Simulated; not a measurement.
The input:

```
crystal:
  lattice:
    - [3.8948293808, 0.0, 0.0]
    - [-1.9474146904, 3.3730211872, 0.0]
    - [0.0, 0.0, 19.5701384386]
  atoms:
    - { symbol: Ba, position: [0.6666666667, 0.3333333333, 0.9170224306] }
    - { symbol: Ba, position: [0.3333333333, 0.6666666667, 0.4170224306] }
    - { symbol: Ba, position: [0.3333333333, 0.6666666667, 0.0829775694] }
    - { symbol: Ba, position: [0.6666666667, 0.3333333333, 0.5829775694] }
    - { symbol: Ba, position: [0.0, 0.0, 0.25] }
    - { symbol: Ba, position: [0.0, 0.0, 0.75] }
    - { symbol: O, position: [0.6666666667, 0.3333333333, 0.3345429522] }
    - { symbol: O, position: [0.3333333333, 0.6666666667, 0.8345429522] }
    - { symbol: O, position: [0.3333333333, 0.6666666667, 0.6654570478] }
    - { symbol: O, position: [0.6666666667, 0.3333333333, 0.1654570478] }
    - { symbol: O, position: [0.0, 0.0, 0.0] }
    - { symbol: O, position: [0.0, 0.0, 0.5] }
basis:
  ecutwfc: 500
kpoints:
  mp_grid: { grid: [12, 12, 2] }
  band_path:
    path:
      - [[0.0, 0.0, 0.0], [0.5, 0.0, 0.0], [0.33333333, 0.33333333, 0.0], [0.0, 0.0, 0.0], [0.0, 0.0, 0.5], [0.5, 0.0, 0.5], [0.33333333, 0.33333333, 0.5], [0.0, 0.0, 0.5]]
      - [[0.5, 0.0, 0.5], [0.5, 0.0, 0.0]]
      - [[0.33333333, 0.33333333, 0.5], [0.33333333, 0.33333333, 0.0]]
    npoints: 10
hamiltonian:
  xc: r2scan
scf:
  occupations: { method: gaussian, width: 0.02 }
  n_extra_bands: 30
output:
  forces: true
  stress: true
  eigenvalues: true
  populations: true
  dos: { projected: true, de: 0.02, nscf_kmesh: { grid: [18, 18, 3] } }
  bader: false
  write_density: true
  write_potential: true
  elf: true
  volumetric_format: npy
```

Run as:
```bash
dft run input.yaml --threads 1 --pin off --max-ram 2560MiB --backend cpu --events-out ev --progress --plain --runs-dir out
```

What does the calculation give for the electronic structure? The path is Γ–M–K–Γ–A–L–H–A|L–M|H–K.

The material is gapped. The gap along this path is 2.74 eV, from the valence-band top between M and K to the conduction-band bottom at M; the smallest direct gap, at M, is only slightly larger at 2.75 eV. The top valence band spans 0.3 eV and the lowest conduction band 1.8 eV; the flat valence band points to heavy, poorly mobile holes. The direct gaps are 2.98 eV at L, 4.32 eV at A and 2.75 eV at M.

The structure is an invented one, so it need not be a known or stable phase.

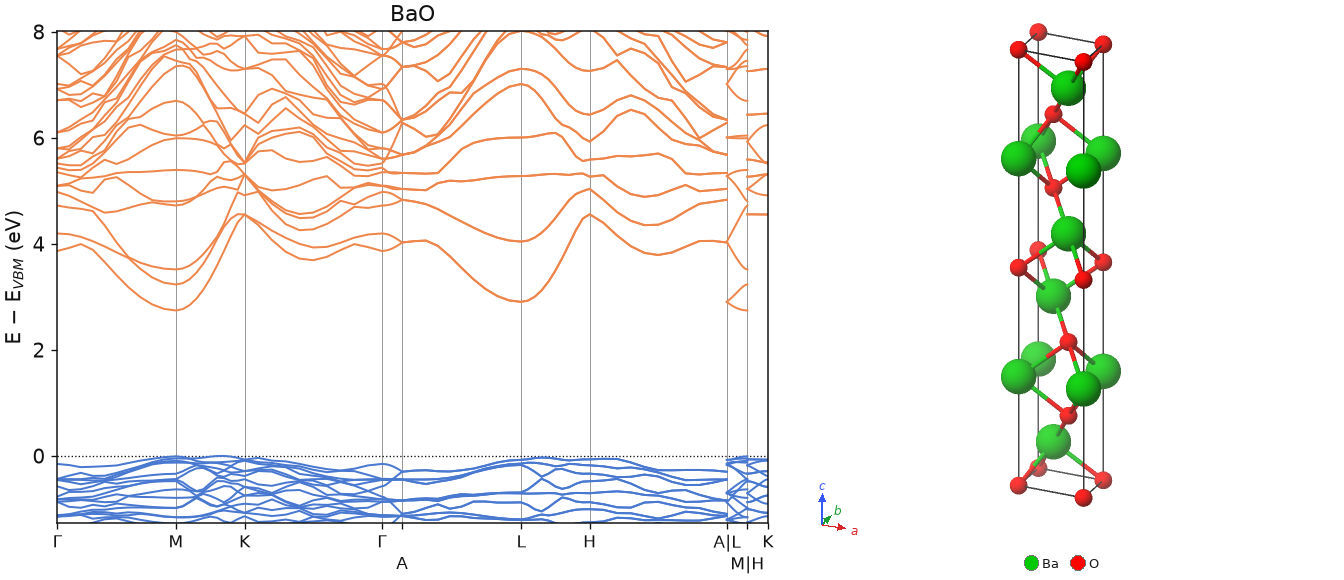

Band structure, beside the structure. Energies are counted from the top of the valence band.

Timing: the r2SCAN single point behind this (12 atoms in its input) took 3.2 min of wall time on one thread of Intel Xeon Platinum 8488C (Sapphire Rapids), with a peak memory of 1.9 GiB. The host was shared, and the program was a development build.
